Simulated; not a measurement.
## Band-structure calculation, with input and output: CsInMo2O8 (part 2 of 2)

Continued. System: CsInMo2O8 (P-3m1, 12 atoms in the cell). Method: DFT with r2SCAN, PAW plane waves, no spin polarisation; cutoff 500 eV, 5×5×4 k-mesh, Fermi–Dirac smearing of 0.0131 eV. The structure is a generated one, with these elements put on the sites of a known structure type; it need not be a known phase.

## Output, continued
```
  k-point 2: bands = ["-60.3899", "-60.3899", "-33.6930", "-33.6930", "-33.6929", "-33.6929", "-33.5846", "-33.5846", "-15.4589", "-15.2164", "-14.6309", "-14.6309", "-14.5409", "-14.2743", "-14.2743", "-13.3560", "-13.2437", "-9.0660", "-9.0591", "-9.0591", "-8.8004", "-8.8004", "-2.8201", "-2.1914", "-2.0380", "-2.0380", "-1.5567", "-0.6763", "-0.6763", "0.2168", "0.2168", "0.2565", "0.2565", "0.5244", "0.5491", "0.5491", "0.6356", "0.7250", "0.7250", "1.7379", "1.8389", "2.0456", "2.0456", "2.2657", "2.2657", "2.5072", "2.7468", "2.9296", "2.9296", "6.0644", "6.0644", "6.1451", "6.1451", "6.9739", "7.6289", "7.9431", "7.9431", "7.9779", "7.9779", "8.9852", "9.9675"]
  k-point 16: bands = ["-60.3899", "-60.3899", "-33.6933", "-33.6931", "-33.6931", "-33.6930", "-33.5846", "-33.5846", "-15.3891", "-15.0326", "-14.7764", "-14.7008", "-14.4291", "-14.3730", "-14.3099", "-13.3309", "-13.2984", "-9.0619", "-9.0585", "-9.0572", "-8.8527", "-8.8181", "-2.7219", "-2.2756", "-2.0650", "-1.9672", "-1.6873", "-1.1308", "-1.0857", "0.1609", "0.2777", "0.3097", "0.4606", "0.6334", "0.7144", "0.8633", "0.9098", "1.4178", "1.4937", "1.7222", "1.7686", "1.8768", "1.9441", "2.1105", "2.1441", "2.3544", "2.6514", "2.6705", "2.7852", "6.0197", "6.0369", "6.1409", "6.2794", "7.0610", "7.3067", "7.6015", "7.6255", "7.7648", "7.8168", "10.4370", "10.8873"]
--- Löwdin populations: 12 sites ---
  site symbol       q [e]
     0     Mo     12.2903
     1     Mo     12.2903
     2     In     11.7043
     3      O      6.5735
     4      O      6.5735
     5     Cs      8.1017
     6      O      6.6580
     7      O      6.6580
     8      O      6.6580
     9      O      6.6580
    10      O      6.6580
    11      O      6.6580
  spilling = 0.005289 (of n_electrons = 98.000000)
--- Bader charges: 12 sites ---
  site symbol  charge [e]  shift [e]
     0     Mo      2.5387     0.0053
     1     Mo      2.5388     0.0053
     2     In      2.1464     0.0073
     3      O     -0.8749     0.0013
     4      O     -0.8749     0.0013
     5     Cs      0.8951     0.0000
     6      O     -1.0615     0.0025
     7      O     -1.0615     0.0025
     8      O     -1.0615     0.0025
     9      O     -1.0616     0.0025
    10      O     -1.0615     0.0025
    11      O     -1.0615     0.0025
  estimated error of the sums over rays = 4.0e-4 e
```

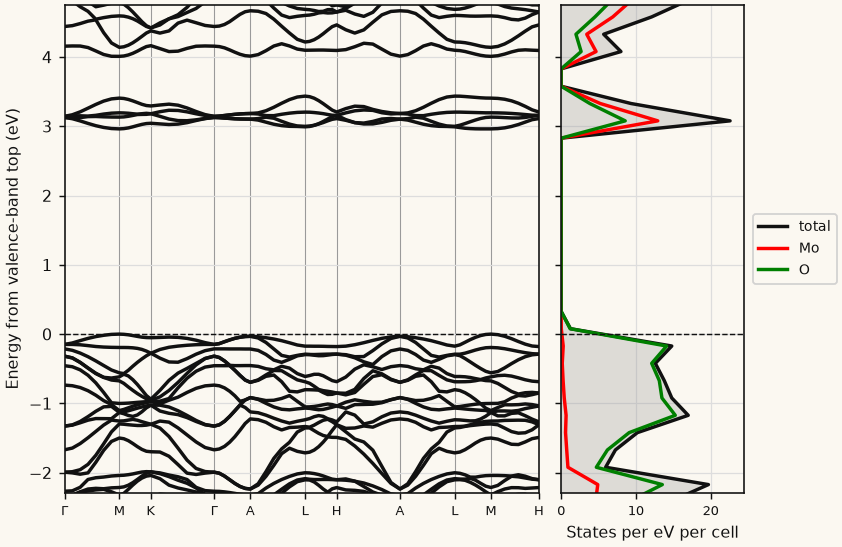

Band structure along Γ–M–K–Γ–A–L–H–A–L–M–H and density of states (projected on Löwdin-orthogonalised atomic shells), with energies from the valence-band top. There is a gap of 2.96 eV on this path, direct, at M.

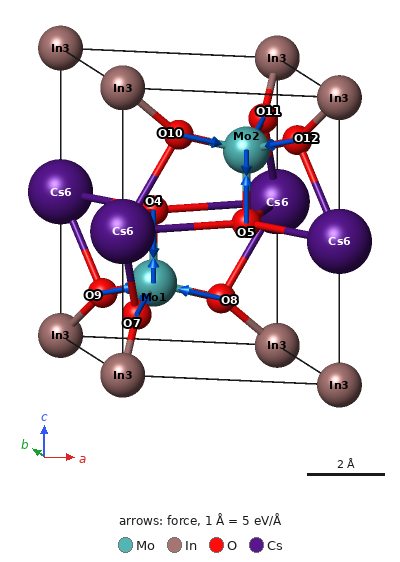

Forces on the atoms as blue arrows (ball-and-stick view of the cell of the calculation, seen slightly off an axis; atoms are numbered from 1 in the order of the input). The largest act on O4, O5 (6.50 eV/Å); O7, O8, O9, O10, O11, O12 (6.19 eV/Å); Mo1, Mo2 (3.50 eV/Å). The geometry is not a stationary point of this energy.

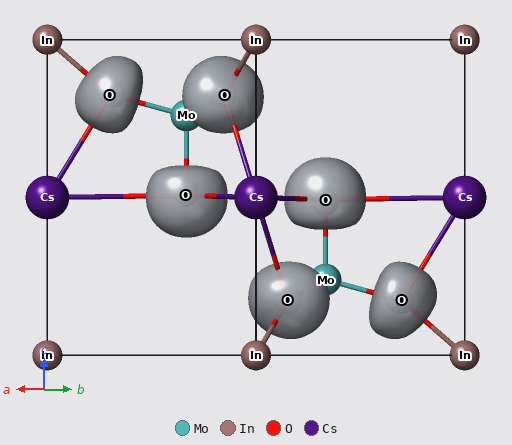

Isosurface of the ELF at 0.65 (grey), seen along [110]. Core shells and regions of very low density are left out. Sticks mark near contacts. The outline is the cell set on symmetry axes. Profiles from the grid: Mo–O (1.92 Å): the ELF peaks at about 0.75 in the valence shell of O, 0.6 Å from its nucleus, and drops to about 0.30 between the two atoms. In–O (2.03 Å): the ELF peaks at about 0.85 in the valence shell of O, 0.6 Å from its nucleus, and drops to about 0.15 between the two atoms. Core electrons are frozen (PAW), so the fields are smoothed inside the atomic spheres.

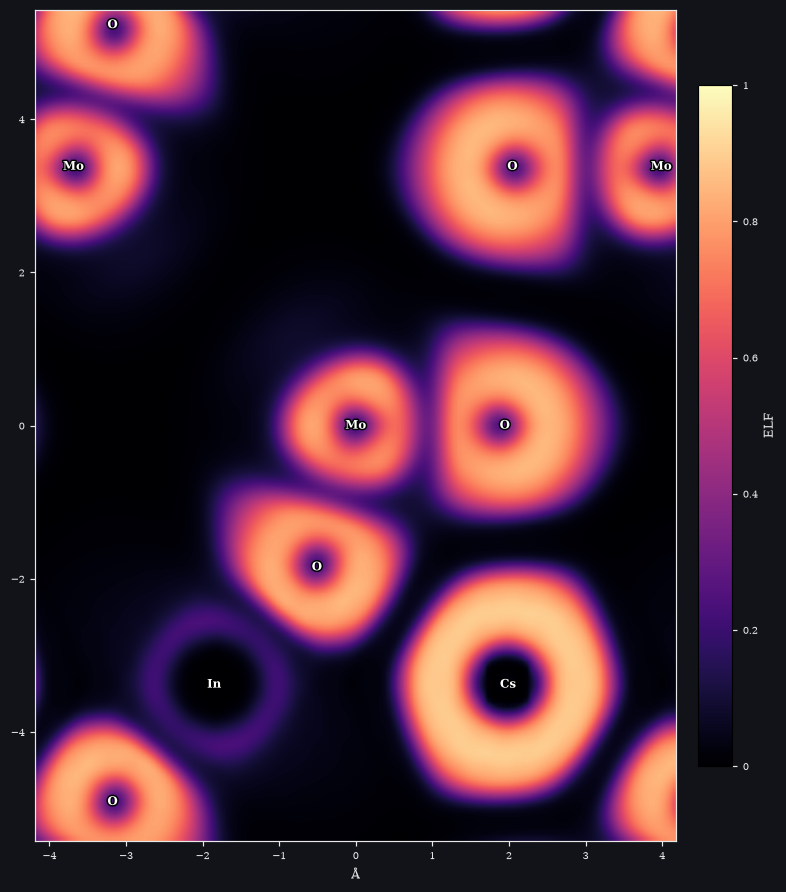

ELF on the (110) plane of the conventional cell. The section cuts through Mo, In, O and Cs sites. Mo–O (1.92 Å): the ELF peaks at about 0.75 in the valence shell of O, 0.6 Å from its nucleus, and drops to about 0.30 between the two atoms. In–O (2.03 Å): the ELF peaks at about 0.85 in the valence shell of O, 0.6 Å from its nucleus, and drops to about 0.15 between the two atoms. Cs–O (2.93 Å): the ELF is about 0.15 at the midpoint, which marks a largely ionic contact. Cs–O (3.38 Å): the ELF is about 0.05 at the midpoint, which marks a contact without a shared pair. The strong features right at Mo and Cs lie inside the PAW spheres (semicore, d or f shells) and say nothing about bonding.

This output came from the following input.

## Input file
```yaml
crystal:
  lattice:
    - [5.85564052, 0.0, 0.0]
    - [-2.92782026, 5.07113426, 0.0]
    - [0.0, 0.0, 7.67363805]
  atoms:
    - { symbol: Mo, position: [0.3333, 0.6667, 0.24013] }
    - { symbol: Mo, position: [0.6667, 0.3333, 0.75987] }
    - { symbol: In, position: [0.0, 0.0, 0.0] }
    - { symbol: O, position: [0.3333, 0.6667, 0.4935] }
    - { symbol: O, position: [0.6667, 0.3333, 0.5065] }
    - { symbol: Cs, position: [0.0, 0.0, 0.5] }
    - { symbol: O, position: [0.151, 0.302, 0.1738] }
    - { symbol: O, position: [0.698, 0.849, 0.1738] }
    - { symbol: O, position: [0.151, 0.849, 0.1738] }
    - { symbol: O, position: [0.302, 0.151, 0.8262] }
    - { symbol: O, position: [0.849, 0.698, 0.8262] }
    - { symbol: O, position: [0.849, 0.151, 0.8262] }
  symmetry: { tolerance: 0.0003 }
kpoints:
  mp_grid: { grid: [5, 5, 4], shift: [0, 0, 0] }
  band_path:
    path:
      - [0.0, 0.0, 0.0]
      - [0.5, 4.0e-08, 0.0]
      - [0.33333333, 0.33333337, 0.0]
      - [0.0, 0.0, 0.0]
      - [0.0, 0.0, 0.5]
      - [0.5, 4.0e-08, 0.5]
      - [0.33333333, 0.33333337, 0.5]
      - [0.0, 0.0, 0.5]
      - [0.5, 4.0e-08, 0.5]
      - [0.5, 4.0e-08, 0.0]
      - [0.33333333, 0.33333337, 0.5]
    npoints: 7
magnetization:
  spin_polarized: false
scf:
  occupations: { method: fermi_dirac, width: 0.0131 }
  lower_state_search: "off"
  max_iter: 200
hamiltonian:
  pseudopotentials: { kind: paw }
  xc: r2scan
basis:
  ecutwfc: 500
  fft_grid_basis: typed
output:
  forces: true
  stress: true
  eigenvalues: true
  bader: true
  populations: true
  elf: true
  write_potential: true
  volumetric_format: npy
  dos:
    e_range: [-12, 8]
    de: 0.05
    projected: { site_lists: { Cs: [Cs], In: [In], Mo: [Mo], O: [O] } }
  write_density: true
checkpoint:
  read: saved_state
```

Launch command:
```bash
dft run input.yaml --threads 1 --pin off --max-ram 2560MiB --backend cpu --events-out ev --progress --plain --runs-dir out
```

## Results in brief

```csv
quantity,value
outcome,converged
space group (tolerance 0.01 Å),P-3m1 (164)
electrons treated,98
free energy,−25781.8084 eV
Fermi energy,4.439 eV
gap on the k-point mesh,2.98 eV
pressure,−11.20 GPa
largest force (length of the vector),6.503 eV/Å
hardware,"1 thread of Intel Xeon (Sapphire Rapids), 64 GiB of memory available, shared host"
wall time,2.4 min
peak memory,1.4 GiB
```

## Notes

The program warns: the structure was made exactly symmetric. The cell is under a tension of 11.2 GPa at this level, so it is not at its equilibrium volume.
